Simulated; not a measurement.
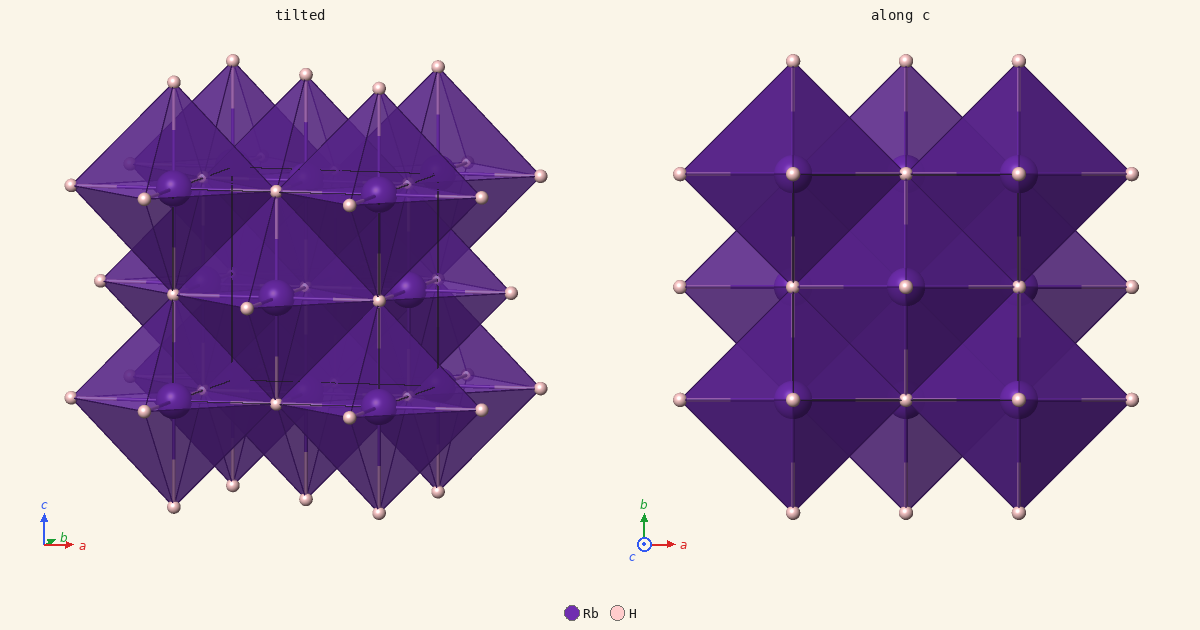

Polyhedral drawing of the structure, looking slightly off an axis and along the c axis. The wireframe shows the drawn cell (a repeat of the simulation cell). Some atoms of the next cells are drawn as well.

RbH, a = 6.051 Å, b = 6.051 Å, c = 6.051 Å, α = 90.00°, β = 90.00°, γ = 90.00°. Within 0.01 Å the space group is Fm-3m (No. 225), face-centred cubic: rock salt (NaCl type). Origin of the cell: a structure based on an entry of the Crystallography Open Database. Earlier steps of the study may have refined or changed the cell and positions. It went into a calculation with the program.

This one geometry was computed with an electronic-structure code (DFT, plane waves, PAW) at three levels of theory: PBEsol, r2SCAN and PBE.

> How does the band gap change with the level of theory?

PBEsol: a gap of 2.73 eV, direct; PBE: a gap of 2.92 eV, direct; r2SCAN: a gap of 3.33 eV, direct.

> Collect the results in a table.

| level | cutoff (eV) | k-mesh of the run's cell | gap (eV) | pressure (GPa) |
| --- | --- | --- | --- | --- |
| PBEsol | 420 | 8×8×8 | 2.73 | -0.7 |
| r2SCAN | 500 | 8×8×8 | 3.33 | -0.3 |
| PBE | 420 | 8×8×8 | 2.92 | 0.0 |

Gaps are taken on the k-mesh, the band path or extra points of each run.

Wall times with 2 atoms in the input: PBEsol single point, 18 s; PBE single point, 19 s; r2SCAN single point, 37 s. They ran on one thread of Arm Neoverse V1. The times give a sense of scale, and aren't a controlled comparison. The hosts were shared, and the program was a development build.
